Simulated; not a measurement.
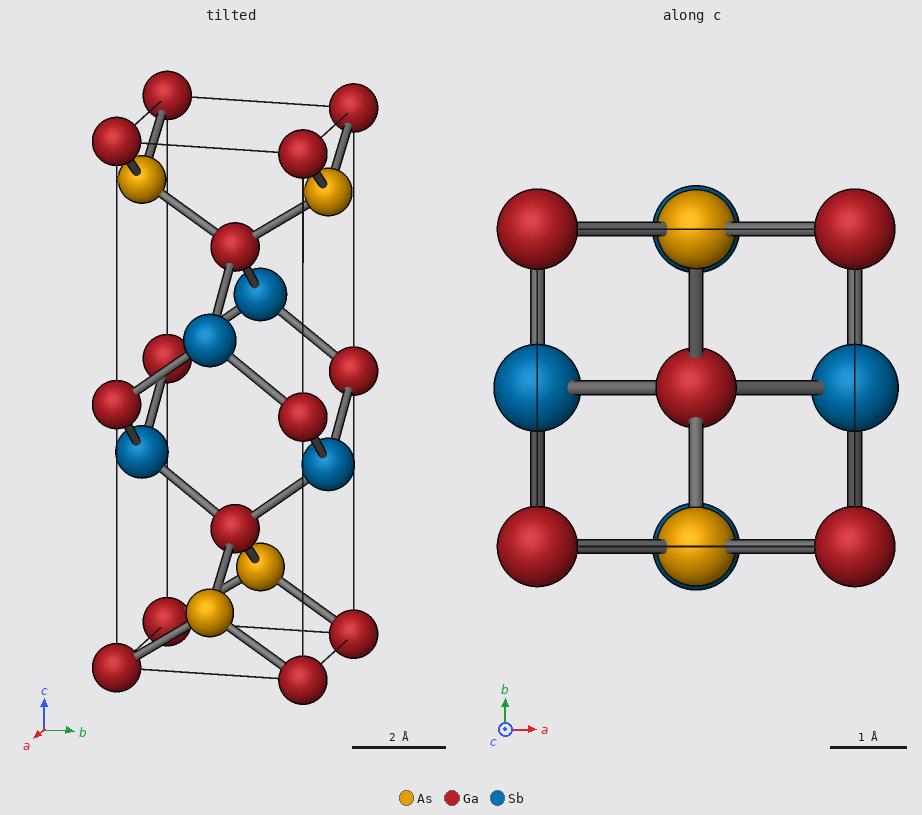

Drawn in the ball-and-stick manner and seen slightly off an axis and along the c axis. One conventional unit cell is outlined, and atoms on its boundary appear in each equivalent place.

Ga₂SbAs, space group P-4m2 (No. 115), a = 4.181 Å, b = 4.181 Å, c = 11.758 Å, α = 90.00°, β = 90.00°, γ = 90.00°. The structure was taken from a structure type filled with these elements by a generator (whether the compound takes this form wasn't checked). Earlier steps of the study, as a rule a relaxation of our own, may have changed the cell and positions, so they can lie some per cent off the listed ones. It was run through an electronic-structure code as a DFT input.

This one geometry was computed with an electronic-structure code (DFT, plane waves, PAW) at three levels of theory: r2SCAN, HSE06 and PBE with spin-orbit coupling. It was relaxed beforehand with r2SCAN.

**Which level gives the highest pressure at this volume, and what does that say about its equilibrium volume?**

Highest: PBE with spin-orbit coupling (2.4 GPa), which points to the largest equilibrium volume. Lowest, with the smallest volume: r2SCAN (0.0 GPa) and HSE06 (0.4 GPa). Levels within 0.5 GPa of each other can't be told apart.

**How does the band gap change with the level of theory?**

PBE with spin-orbit coupling: a gap of 0.10 eV, direct; r2SCAN: a gap of 0.42 eV, direct; HSE06: a gap of 0.81 eV, direct.

**Collect the results in a table.**

| level | cutoff (eV) | k-mesh of the run's cell | gap (eV) | pressure (GPa) |
| --- | --- | --- | --- | --- |
| r2SCAN | 500 | 6×6×2 | 0.42 | 0.0 |
| HSE06 | 420 | 4×4×2 | 0.81 | 0.4 |
| PBE with spin-orbit coupling | 420 | 6×6×2 | 0.10 | 2.4 |

Gaps are taken on the k-mesh or band path of each run.

Timing: 3 timed runs behind this (inputs of 8 atoms) took 16 s to 2.6 min of wall time each, on 4 threads of Arm Neoverse V2. Among them: r2SCAN single point, 16 s; HSE06 single point, 2.6 min. Launch command: `dft run input.yaml --threads 4 --pin off --max-ram 6451MiB --backend cpu --events-out ev --progress --plain --runs-dir out`. This isn't a like-for-like benchmark. The hosts were shared, so the times are rough. The program was a development build.
